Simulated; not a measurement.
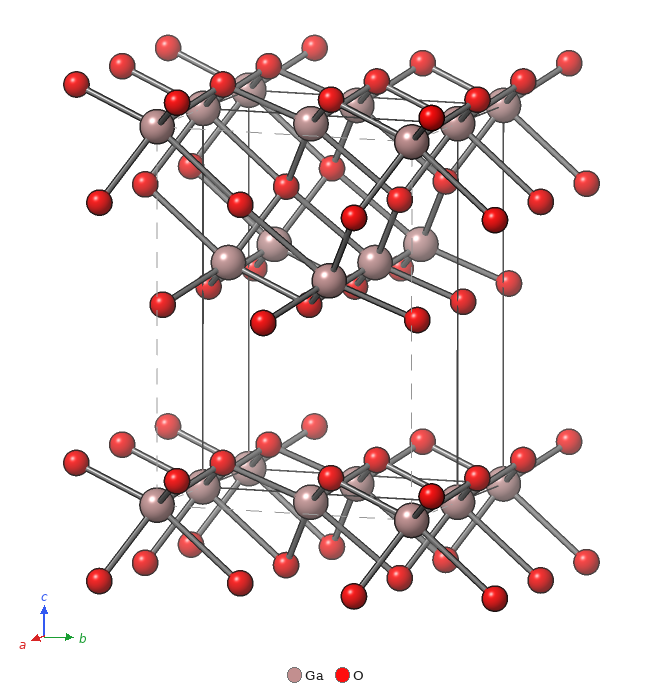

A ball-and-stick rendering, viewed slightly off an axis. A block of 2×1×1 cells is shown, with one unit cell in solid outline. A few atoms beyond the faces are included.

Ga₂O₃, a = 3.05 Å, b = 5.30 Å, c = 7.58 Å, α = 91.16°, β = 90.06°, γ = 90.02°.

All computed values are from the program, DFT PBE, scalar-relativistic, plane waves, PAW. Settings: plane waves to 420 eV, k-grid 10×6×4, no spin polarisation.

### What is the band gap, if any?

A semiconductor at this level, with a gap of 2.46 eV on the k-mesh (the true edges may lie between mesh points, so the gap can be somewhat smaller).

The cell started as a structure type filled with these elements by a generator (whether the compound takes this form wasn't checked). The picture shows the end point of a geometry optimisation with DFT PBE, scalar-relativistic, plane waves, PAW.

Time and hardware: the PBE cell relaxation behind this (10 atoms in its input) needed 8.4 min of wall time on one thread of AMD EPYC 7B13 (Zen 3), with a peak memory of 0.85 GiB. The host was shared, and the program was a development build.
